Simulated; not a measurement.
System: CuSe, space group P6_3mc, 4 atoms in the cell.

Space group P6_3mc (No. 186). a = 3.813 Å, b = 3.813 Å, c = 6.603 Å, α = 90.00°, β = 90.00°, γ = 120.00°
```csv
atom,site,symmetry,x,y,z
Cu,2b,3m.,0.3333,0.6667,0.0080
Se,2b,3m.,0.3333,0.6667,0.3680
```

Method: DFT, PBE, PAW with the program's default frozen-core files, scalar-relativistic, no spin polarisation, 10×10×5 k mesh, 420 eV cutoff, Fermi-Dirac smearing of 0.08 eV.

What does the calculation give for the electronic structure? The path is Γ–M–K–Γ–A–L–H–A–L.

A metal: 5 bands cross the Fermi level along this path. At A the nearest levels lie 1.30 eV below and 0.75 eV above the Fermi level. The density of states at the Fermi level is about 3.3 per eV and cell (mean within 0.25 eV), or 0.82 per atom. By projected weight, the states within 0.3 eV of the Fermi level are Se (65 %) and Cu (35 %).

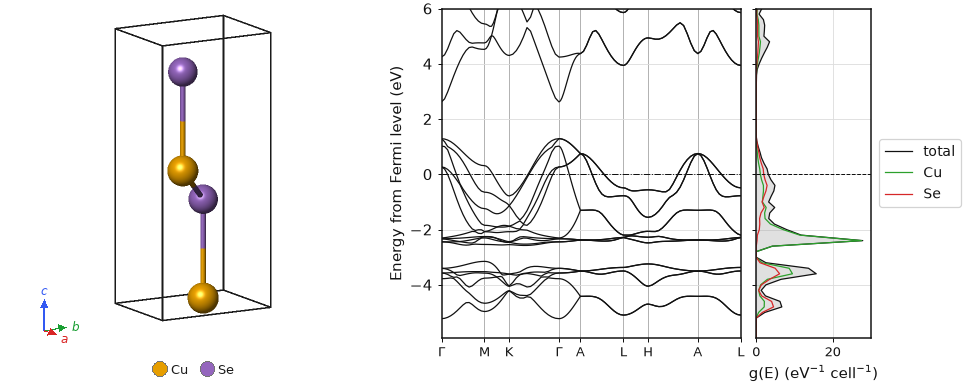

Band structure and density of states, beside the structure. Energies are counted from the Fermi level. The path runs straight from each named point to the next. The partial curves are projected on Löwdin-orthogonalised atomic shells; they sum to less than the total at higher energies, where shells without a projector contribute.

Run time: the run behind this (4 atoms in its input) took 69 s of wall time on one thread of Arm Neoverse V2, with a peak memory of 0.51 GiB. The command was `dft run input.yaml --threads 1 --pin off --max-ram 3072MiB --backend cpu --events-out ev --progress --plain --runs-dir out`. The host was shared, and the program was a development build.
